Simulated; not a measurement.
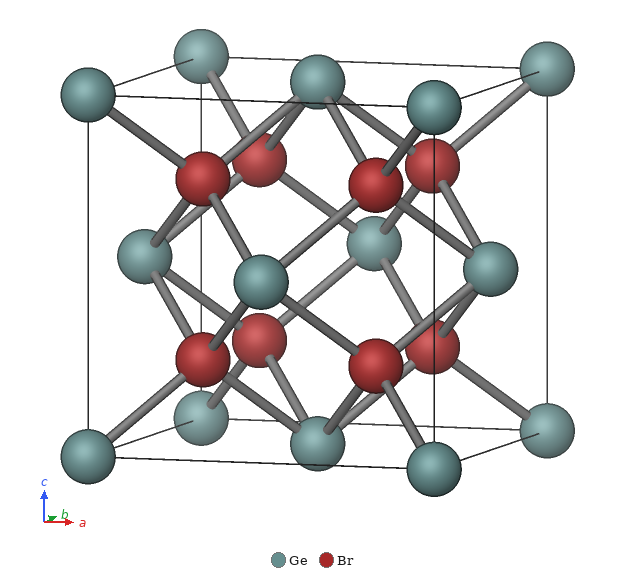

An orthographic ball-and-stick view of the structure, slightly off an axis. The edges of the conventional unit cell are marked. Cell: a = 7.00 Å, b = 7.00 Å, c = 7.00 Å, α = 90.00°, β = 90.00°, γ = 90.00°.

It goes back to a structure type filled with these elements by a generator (whether the compound takes this form wasn't checked). Earlier steps of the study may have refined or changed the cell and positions. The program was used for an electronic-structure calculation on it.

> Explain the picture.

It has the composition GeBr₂. Space group Fm-3m (No. 225), lattice face-centred cubic. This arrangement goes by the name fluorite (CaF₂ type). Atoms per cell: 12 (4 Ge, 8 Br). Each Ge has eight Br in a cubic arrangement at about 3.0 Å. Each Br atom is coordinated by four Ge in a tetrahedral arrangement at about 3.0 Å. The bonds build a three-dimensional framework.

Level of theory and settings: DFT PBE, scalar-relativistic, plane waves, PAW, E_cut = 420 eV, k-points about 0.19 Å⁻¹ apart, Gaussian smearing of 0.02 eV, no spin polarisation.

> Is the electronic structure metallic or gapped?

A semiconductor at this level, with a gap of 1.79 eV, indirect.

> State the Bader charges by element.

Ge +1.01 e; Br -0.50 e.

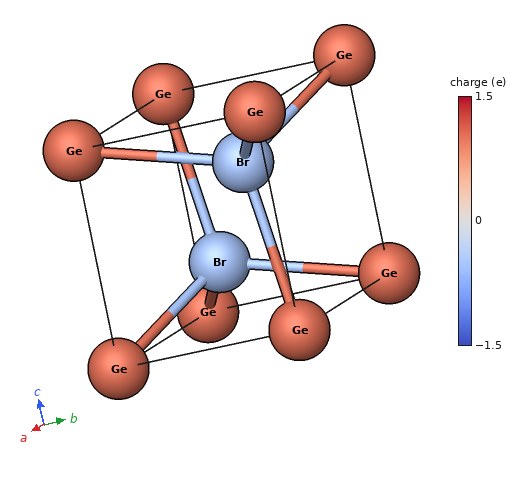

The atoms coloured by those charges. The run's cell of 3 atoms is drawn, so axes and origin can differ from the first picture.

> Is the structure in equilibrium?

Yes. All forces vanish to within 0.01 eV/Å. The pressure is 0.0 GPa, close to zero.

Cost: the PBE single point behind this (3 atoms in its input) took 19 s (wall time) on one thread of Arm Neoverse V2, with a peak memory of 0.36 GiB. The command was `dft run input.yaml --threads 1 --pin off --max-ram 2048MiB --backend cpu --events-out ev --progress --plain --runs-dir out`. The host was shared, and the program was a development build.
